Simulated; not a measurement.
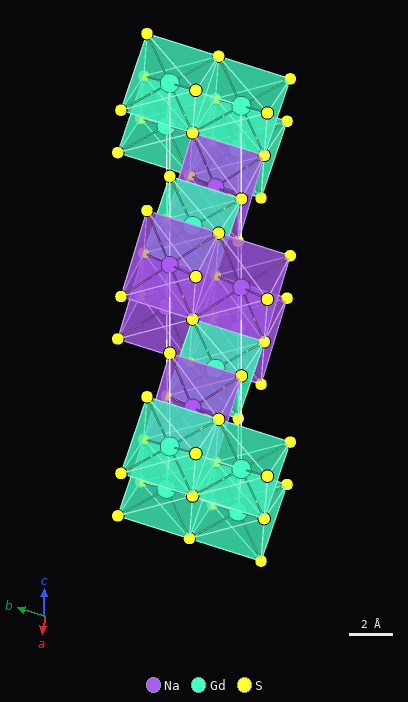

Fig. 1: The structure as given in the input (polyhedral view of the cell 3 times as large as that of the calculation, set on its symmetry axes, seen at an oblique angle; polyhedra are completed across the faces of the cell).

NaGdS₂: geometry relaxation (part 1 of 2)

NaGdS₂ (R-3m, 4 atoms in the cell), computed with DFT revPBE + D4+U, scalar-relativistic, plane waves, PAW, Ueff = 6 eV on Gd f, spin-polarised.

It belongs to a series of runs on one base structure; here: volume 23.063 Å³/atom. Figures and captions count atoms from 1; the log counts them from 0 in places.

### What the program printed
```
basis.fft_grid_basis auto: the FFT boxes are laid along the combinations [[1, 0, -1], [0, 1, -1], [0, 0, 1]] of the cell's own vectors, 4.008, 4.008 and 7.022 Å long. The dense box has 27×27×48 points. Along the cell's own vectors, as sized, it would have 48×48×48, 3.16 times as many. Of the 12 symmetry operations that the crystal satisfies within crystal.symmetry.tolerance (time reversal apart; of a slab, those that keep its plane) the dense box along the cell's own vectors carries 12, and the one as laid loses 8 of those. basis.fft_grid_basis: typed keeps the cell's own vectors: state it where this run's energies or levels are differenced outside the engine with another run's, or held beside a run that keeps those vectors.
Na: projections on atomic orbitals take those of the free atom [He] 2s2 2p6 3s1, of charge +0.00 (hamiltonian.pseudopotentials.projection_atoms); the dataset's partial waves leave at most 1.8e-8 of an orbital's norm unspanned inside its sphere
Gd: projections on atomic orbitals take those of the free atom [Kr 4d10] 4f7 5s2 5p6 5d1 6s2, of charge +0.00 (hamiltonian.pseudopotentials.projection_atoms); the dataset's partial waves leave at most 2.5e-4 of an orbital's norm unspanned inside its sphere
S: projections on atomic orbitals take those of the free atom [Ne] 3s2 3p4, of charge +0.00 (hamiltonian.pseudopotentials.projection_atoms); the dataset's partial waves leave at most 1.6e-7 of an orbital's norm unspanned inside its sphere
hamiltonian.hubbard.sites[].starting_ns: atoms 1 take their starting occupation matrices from start.occupation_matrices, whose run converged (SHA-256 )
Engine: dft, aarch64-unknown-linux-gnu
Pseudopotentials: kind: paw
Pseudopotential: Na, paw, valence charge 9, recommended cutoff 420 eV (normal), Na.paw
Pseudopotential: Gd, paw, valence charge 18, recommended cutoff 420 eV (normal), Gd.paw
Pseudopotential: S, paw, valence charge 6, recommended cutoff 420 eV (normal), S.paw
Functional definition: revPBE
  parameter kappa = 1.245
  parameter beta = 0.06672455060314922
  exchange = pbe_x(kappa = kappa, mu = beta*pi^2/3)
  correlation = pbe_c(beta = beta)
Crystal: 4 atoms, lattice volume = 92.252 Å³
Basis set: ecut = 420 eV, 1799 PW (Γ), FFT grids on a1−a3, a2−a3, a3, exchange–correlation on 54×54×96 points (8 copies of the dense FFT grid, shifted against one another)
Bands: 29, of which v1, the nominal top of the filled ones, is band 20 counted from 1 (19 counted from 0)
Symmetry: 12 space group operations
Space group: R-3m (ITA 166), of the structure as read, at distance tolerance 4.5e-5 Å
Magnetic group: BNS 166.97 (UNI 1327), of the structure as read, at distance tolerance 4.5e-5 Å
k-points: 65 of 512
Non-local potential: Na, projectors of the file, l = 0: 3, l = 1: 2, l = 2: 1
Non-local potential: Gd, projectors of the file, l = 0: 3, l = 1: 2, l = 2: 2, l = 3: 3
Non-local potential: S, projectors of the file, l = 0: 2, l = 1: 2, l = 2: 2
PAW form: soft (Blöchl's): semilocal exchange-correlation on the pseudo side does not see the compensation charge
PAW frozen core: Na, regenerated for the run's functional, and the local potential with it (the file was generated under x = pbe(κ = 0.804, μ = 0.2195149727645171), c = pbe(β = 0.06672455060314922))
PAW frozen core: Gd, regenerated for the run's functional, and the local potential with it (the file was generated under x = pbe(κ = 0.804, μ = 0.2195149727645171), c = pbe(β = 0.06672455060314922))
PAW frozen core: S, regenerated for the run's functional, and the local potential with it (the file was generated under x = pbe(κ = 0.804, μ = 0.2195149727645171), c = pbe(β = 0.06672455060314922))
PAW one-centre angular grid: Na, 110 points (default); XC on 64 Gauss nodes
PAW one-centre angular grid: Gd, 590 points (default); XC on 64 Gauss nodes
PAW one-centre angular grid: S, 110 points (default); XC on 64 Gauss nodes
Initial density: superposition of atomic densities (chi_scale 0.1, normalization cell, long waves kept (reshape's long-wave potential 0.01 eV rms))
Starting moments: Σ|m| = 7.68 μB on 1 of 4 sites
Initial wavefunctions: pseudopotential atomic-orbital guess
Functional: x = revpbe(κ = 1.245, μ = 0.2195149727645171), c = pbe(β = 0.06672455060314922)
SCF iter   1: F=—  HF=-12642.945811 eV  |F-HF|=—  |Δ(HF+E_count)|=         —  Δρ=1.58e-1 (↑1.42e-1 ↓1.58e-1)  dr2=1.26e0  dr2_m=1.88e1  M=7.000 μB ∫|m|=7.603 μB  β_m=1.00  ethr=3.10e-3  ⟨swp⟩=6.0  Hψ=17434  notcnv=0
preconditioner: auto → Resta (q_TF=auto, 2.364 Å⁻¹)  ε∞=4.4  [insulator: Δε(μ)=1.491 eV  Ē_g=10.677 eV  σ=0.050 eV  W_gap=1.00  n_scr=22 (ndim 8)  ℏωp=19.7 eV  f_vac=0.000  D(μ)=0.00/eV (n_scr^D=0)  ε∞_Penn≈4.4]
spin=Collinear: Resta preconditioning applied to the charge; magnetization (m = ρ↑ − ρ↓) channel mixes plain (no charge-response kernel on spin).
SCF iter   2: F=—  HF=-12639.745035 eV  |F-HF|=—  |Δ(HF+E_count)|=    3.20e0  Δρ=2.03e-2 (↑1.40e-2 ↓2.03e-2)  dr2=5.87e-1  dr2_m=1.11e-1  M=7.000 μB ∫|m|=7.322 μB  β_m=1.00  ethr=3.10e-3  ⟨swp⟩=2.5  Hψ=8309  notcnv=0  defer=344
SCF iter   3: F=—  HF=-12642.800283 eV  |F-HF|=—  |Δ(HF+E_count)|=    3.06e0  Δρ=4.12e-3 (↑4.12e-3 ↓3.51e-3)  dr2=5.59e-2  dr2_m=7.65e-4  M=7.000 μB ∫|m|=7.225 μB  β_m=0.30  ethr=1.51e-3  ⟨swp⟩=2.7  Hψ=7044  notcnv=0  defer=344
SCF iter   4: F=—  HF=-12644.589572 eV  |F-HF|=—  |Δ(HF+E_count)|=    1.79e0  Δρ=2.71e-3 (↑2.71e-3 ↓2.31e-3)  dr2=1.33e-2  dr2_m=2.62e-3  M=7.000 μB ∫|m|=7.216 μB  β_m=0.30  ethr=1.43e-4  ⟨swp⟩=2.8  Hψ=8116  notcnv=0  defer=343
SCF iter   5: F=—  HF=-12645.415699 eV  |F-HF|=—  |Δ(HF+E_count)|=   8.26e-1  Δρ=1.95e-3 (↑1.87e-3 ↓1.95e-3)  dr2=1.25e-3  dr2_m=2.42e-3  M=7.000 μB ∫|m|=7.209 μB  β_m=0.30  ethr=3.40e-5  ⟨swp⟩=2.5  Hψ=7174  notcnv=0  defer=343
SCF iter   6: F=—  HF=-12645.792367 eV  |F-HF|=—  |Δ(HF+E_count)|=   3.77e-1  Δρ=1.98e-3 (↑1.23e-3 ↓1.98e-3)  dr2=8.39e-4  dr2_m=1.97e-3  M=7.000 μB ∫|m|=7.202 μB  β_m=0.30  ethr=3.19e-6  ⟨swp⟩=2.0  Hψ=6771  notcnv=0  defer=339
Mixer restart at iter 6: flushing history
spin-set hold released at iteration 6 (site moments contracting): the magnetisation degrees of freedom join the quasi-Newton model from the next iteration; the mixer history was flushed
SCF iter   7: F=—  HF=-12645.975578 eV  |F-HF|=—  |Δ(HF+E_count)|=   1.83e-1  Δρ=1.77e-3 (↑1.17e-3 ↓1.77e-3)  dr2=4.44e-4  dr2_m=1.70e-3  M=7.000 μB ∫|m|=7.197 μB  β_m=0.30  ethr=2.15e-6  ⟨swp⟩=2.2  Hψ=6487  notcnv=0  defer=339
Mixer restart at iter 7: flushing history
SCF iter   8: F=—  HF=-12646.157670 eV  |F-HF|=—  |Δ(HF+E_count)|=         —  Δρ=9.78e-4 (↑9.78e-4 ↓8.62e-4)  dr2=7.16e-5  dr2_m=7.07e-4  M=7.000 μB ∫|m|=7.185 μB  β_m=0.30  ethr=1.14e-6  ⟨swp⟩=3.1  Hψ=8255  notcnv=0  defer=333
SCF iter   9: F=—  HF=-12646.157897 eV  |F-HF|=—  |Δ(HF+E_count)|=   2.27e-4  Δρ=7.25e-4 (↑7.25e-4 ↓6.21e-4)  dr2=3.68e-5  dr2_m=3.79e-4  M=7.000 μB ∫|m|=7.185 μB  β_m=0.65  ethr=1.84e-7  ⟨swp⟩=2.4  Hψ=5775  notcnv=0  defer=304
SCF iter  10: F=—  HF=-12646.158174 eV  |F-HF|=—  |Δ(HF+E_count)|=   2.77e-4  Δρ=2.84e-5 (↑2.36e-5 ↓2.84e-5)  dr2=1.88e-6  dr2_m=2.35e-7  M=7.000 μB ∫|m|=7.184 μB  β_m=0.70  ethr=9.45e-8  ⟨swp⟩=2.0  Hψ=5886  notcnv=0  defer=304
SCF iter  11: F=—  HF=-12646.158178 eV  |F-HF|=—  |Δ(HF+E_count)|=   3.54e-6  Δρ=1.17e-5 (↑1.12e-5 ↓1.17e-5)  dr2=6.10e-7  dr2_m=1.77e-8  M=7.000 μB ∫|m|=7.183 μB  β_m=0.81  ethr=4.81e-9  ⟨swp⟩=2.0  Hψ=4846  notcnv=0  defer=304
SCF iter  12: F=—  HF=-12646.158179 eV  |F-HF|=—  |Δ(HF+E_count)|=   1.31e-6  Δρ=6.34e-6 (↑6.34e-6 ↓5.40e-6)  dr2=2.12e-7  dr2_m=2.24e-9  M=7.000 μB ∫|m|=7.183 μB  β_m=0.81  ethr=1.56e-9  ⟨swp⟩=2.0  Hψ=5871  notcnv=0  defer=304
SCF iter  13: F=-12646.158179 eV  HF=-12646.158179 eV  |F-HF|=1.58e-8  |Δ(HF+E_count)|=   2.90e-7  Δρ=1.99e-6 (↑1.38e-6 ↓1.99e-6)  dr2=1.13e-8  dr2_m=4.20e-10  M=7.000 μB ∫|m|=7.183 μB  ethr=2.56e-10  ⟨swp⟩=11.6  Hψ=16774  notcnv=0
SCF 1 converged in 13 iterations: F = -12646.158179 eV  dr2 = 1.13e-8
  greatest PAW one-centre occupation: 0.999 electrons in one spin orbital (limit 2), on the Na atom at site 0 (counted from 0), in its partial waves of l = 0
relax step   1: F+E_penalty+E_count = -12646.15817929 eV  Δ(F+E_penalty+E_count) = +0.000e0 eV  max|allowed force component| = 2.171e-2 eV/Å  Δτ_max = 0.0000 Å  P = -0.295 GPa  Ω = 92.252 Å³  fix = [volume]  reactions: volume -0.295 GPa  (13 SCF iters, dr2 threshold 1.00e-7 eV, accepted)
Initial density: handed on by an earlier stage of this run
Starting moments: Σ|m| = 7.68 μB on 1 of 4 sites; this step starts from the density that it was given
Initial wavefunctions: those handed on with the density
iter 1 solved again at ethr=1.69e-7 eV; its pass at ethr=3.10e-3 eV (dr2=6.60e-5 eV) is discarded
SCF iter   1: F=—  HF=-12646.158190 eV  |F-HF|=—  |Δ(HF+E_count)|=         —  Δρ=1.56e-4 (↑1.36e-4 ↓1.56e-4)  dr2=6.58e-5  dr2_m=1.29e-5  M=7.000 μB ∫|m|=7.184 μB  β_m=0.30  ethr=1.69e-7  ⟨swp⟩=3.0  Hψ=18968  notcnv=0
preconditioner: auto → Resta (q_TF=auto, 2.364 Å⁻¹)  ε∞=3.2  [insulator: Δε(μ)=2.005 eV  Ē_g=15.455 eV  σ=0.050 eV  W_gap=1.00  n_scr=22 (ndim 8)  ℏωp=22.9 eV  f_vac=0.014  D(μ)=0.00/eV (n_scr^D=0)  ε∞_Penn≈3.2]
spin=Collinear: Resta preconditioning applied to the charge; magnetization (m = ρ↑ − ρ↓) channel mixes plain (no charge-response kernel on spin).
SCF iter   2: F=—  HF=-12646.158184 eV  |F-HF|=—  |Δ(HF+E_count)|=   6.00e-6  Δρ=1.11e-4 (↑9.84e-5 ↓1.11e-4)  dr2=2.15e-5  dr2_m=6.95e-6  M=7.000 μB ∫|m|=7.184 μB  β_m=0.54  ethr=1.69e-7  ⟨swp⟩=1.0  Hψ=3775  notcnv=0
SCF iter   3: F=—  HF=-12646.158184 eV  |F-HF|=—  |Δ(HF+E_count)|=   5.75e-7  Δρ=2.70e-5 (↑2.42e-5 ↓2.70e-5)  dr2=1.20e-6  dr2_m=3.98e-7  M=7.000 μB ∫|m|=7.184 μB  β_m=0.55  ethr=5.52e-8  ⟨swp⟩=2.4  Hψ=5639  notcnv=0
SCF iter   4: F=—  HF=-12646.158184 eV  |F-HF|=—  |Δ(HF+E_count)|=   6.80e-8  Δρ=5.89e-6 (↑5.79e-6 ↓5.89e-6)  dr2=5.62e-8  dr2_m=1.46e-8  M=7.000 μB ∫|m|=7.184 μB  β_m=0.59  ethr=3.07e-9  ⟨swp⟩=2.0  Hψ=5844  notcnv=0
SCF iter   5: F=—  HF=-12646.158184 eV  |F-HF|=—  |Δ(HF+E_count)|=   4.31e-8  Δρ=2.00e-6 (↑2.00e-6 ↓1.74e-6)  dr2=9.39e-9  dr2_m=6.10e-10  M=7.000 μB ∫|m|=7.184 μB  β_m=0.80  ethr=1.44e-10  ⟨swp⟩=2.0  Hψ=5578  notcnv=0
SCF iter   6: F=—  HF=-12646.158184 eV  |F-HF|=—  |Δ(HF+E_count)|=   1.11e-8  Δρ=3.74e-7 (↑3.31e-7 ↓3.74e-7)  dr2=5.48e-10  dr2_m=2.10e-11  M=7.000 μB ∫|m|=7.184 μB  β_m=0.89  ethr=2.41e-11  ⟨swp⟩=2.0  Hψ=5434  notcnv=0
SCF iter   7: F=—  HF=-12646.158184 eV  |F-HF|=—  |Δ(HF+E_count)|=  4.62e-10  Δρ=8.75e-8 (↑8.75e-8 ↓8.03e-8)  dr2=3.40e-11  dr2_m=8.27e-13  M=7.000 μB ∫|m|=7.184 μB  β_m=0.89  ethr=1.41e-12  ⟨swp⟩=1.8  Hψ=10655  notcnv=0
Mixer restart at iter 7: flushing history
SCF iter   8: F=—  HF=-12646.158184 eV  |F-HF|=—  |Δ(HF+E_count)|=         —  Δρ=8.61e-8 (↑8.61e-8 ↓7.68e-8)  dr2=3.30e-11  dr2_m=7.67e-13  M=7.000 μB ∫|m|=7.184 μB  β_m=0.89  ethr=1.00e-12  ⟨swp⟩=1.0  Hψ=3770  notcnv=0
SCF iter   9: F=-12646.158184 eV  HF=-12646.158184 eV  |F-HF|=5.38e-10  |Δ(HF+E_count)|=   3.87e-8  Δρ=2.60e-7 (↑4.71e-8 ↓2.60e-7)  dr2=1.11e-10  dr2_m=1.10e-11  M=7.000 μB ∫|m|=7.184 μB  ethr=1.00e-12  ⟨swp⟩=2.3  Hψ=6763  notcnv=0
SCF 2 converged in 9 iterations: F = -12646.158184 eV  dr2 = 1.11e-10
relax step   2: F+E_penalty+E_count = -12646.15818378 eV  Δ(F+E_penalty+E_count) = -4.490e-6 eV  max|allowed force component| = 2.546e-2 eV/Å  Δτ_max = 0.0059 Å  P = -0.426 GPa  Ω = 92.252 Å³  energy of the carried Pulay correction = +3.414e-16 eV  fix = [volume]  reactions: volume -0.426 GPa  (9 SCF iters, dr2 threshold 2.94e-8 eV, accepted)
iter 1 solved again at ethr=2.92e-8 eV; its pass at ethr=3.10e-3 eV (dr2=1.14e-5 eV) is discarded
SCF iter   1: F=—  HF=-12646.158264 eV  |F-HF|=—  |Δ(HF+E_count)|=         —  Δρ=7.32e-5 (↑7.11e-5 ↓7.32e-5)  dr2=1.18e-5  dr2_m=3.07e-6  M=7.000 μB ∫|m|=7.184 μB  β_m=0.30  ethr=2.92e-8  ⟨swp⟩=3.0  Hψ=18986  notcnv=0
preconditioner: auto → Resta (q_TF=auto, 2.364 Å⁻¹)  ε∞=3.2  [insulator: Δε(μ)=2.009 eV  Ē_g=15.455 eV  σ=0.050 eV  W_gap=1.00  n_scr=22 (ndim 8)  ℏωp=22.9 eV  f_vac=0.014  D(μ)=0.00/eV (n_scr^D=0)  ε∞_Penn≈3.2]
spin=Collinear: Resta preconditioning applied to the charge; magnetization (m = ρ↑ − ρ↓) channel mixes plain (no charge-response kernel on spin).
SCF iter   2: F=—  HF=-12646.158263 eV  |F-HF|=—  |Δ(HF+E_count)|=   5.52e-7  Δρ=5.20e-5 (↑5.19e-5 ↓5.20e-5)  dr2=4.63e-6  dr2_m=1.62e-6  M=7.000 μB ∫|m|=7.184 μB  β_m=0.59  ethr=2.92e-8  ⟨swp⟩=1.0  Hψ=3772  notcnv=0
SCF iter   3: F=—  HF=-12646.158264 eV  |F-HF|=—  |Δ(HF+E_count)|=   3.12e-7  Δρ=1.05e-5 (↑1.05e-5 ↓9.34e-6)  dr2=3.14e-7  dr2_m=4.06e-8  M=7.000 μB ∫|m|=7.184 μB  β_m=0.57  ethr=1.19e-8  ⟨swp⟩=2.1  Hψ=5849  notcnv=0
SCF iter   4: F=—  HF=-12646.158264 eV  |F-HF|=—  |Δ(HF+E_count)|=   1.35e-8  Δρ=2.77e-6 (↑2.77e-6 ↓2.53e-6)  dr2=2.54e-8  dr2_m=5.59e-10  M=7.000 μB ∫|m|=7.184 μB  β_m=0.66  ethr=8.05e-10  ⟨swp⟩=2.0  Hψ=5858  notcnv=0
SCF iter   5: F=—  HF=-12646.158264 eV  |F-HF|=—  |Δ(HF+E_count)|=   1.58e-8  Δρ=1.11e-6 (↑1.11e-6 ↓1.02e-6)  dr2=3.82e-9  dr2_m=2.20e-10  M=7.000 μB ∫|m|=7.184 μB  β_m=0.82  ethr=6.52e-11  ⟨swp⟩=2.1  Hψ=4934  notcnv=0
SCF iter   6: F=—  HF=-12646.158264 eV  |F-HF|=—  |Δ(HF+E_count)|=   3.72e-9  Δρ=1.87e-7 (↑1.87e-7 ↓1.60e-7)  dr2=9.26e-11  dr2_m=5.36e-12  M=7.000 μB ∫|m|=7.184 μB  β_m=0.91  ethr=9.78e-12  ⟨swp⟩=2.0  Hψ=5523  notcnv=0
SCF iter   7: F=-12646.158264 eV  HF=-12646.158264 eV  |F-HF|=1.46e-11  |Δ(HF+E_count)|=  1.56e-10  Δρ=4.57e-8 (↑4.57e-8 ↓4.45e-8)  dr2=9.46e-12  dr2_m=9.24e-14  M=7.000 μB ∫|m|=7.184 μB  ethr=1.00e-12  ⟨swp⟩=1.4  Hψ=9296  notcnv=0
SCF 3 converged in 7 iterations: F = -12646.158264 eV  dr2 = 9.46e-12
relax step   3: F+E_penalty+E_count = -12646.15826354 eV  Δ(F+E_penalty+E_count) = -7.976e-5 eV  max|allowed force component| = 4.045e-4 eV/Å  Δτ_max = 0.0030 Å  P = -0.368 GPa  Ω = 92.252 Å³  fix = [volume]  reactions: volume -0.368 GPa  (7 SCF iters, dr2 threshold 4.05e-8 eV, accepted)
Initial wavefunctions: pseudopotential atomic-orbital guess (no wavefunctions were taken with the density)
iter 1 solved again at ethr=9.34e-9 eV; its pass at ethr=3.10e-3 eV (dr2=3.64e-6 eV) is discarded
```

Run time: the run behind this (4 atoms in its input) took 28 s of wall time on 4 threads of Arm Neoverse V1, with a peak memory of 0.73 GiB. Command: `dft run input.yaml --threads 4 --pin off --max-ram 6144MiB --backend cpu --events-out ev --progress --plain --runs-dir out`. The host was shared, and the program was a development build.
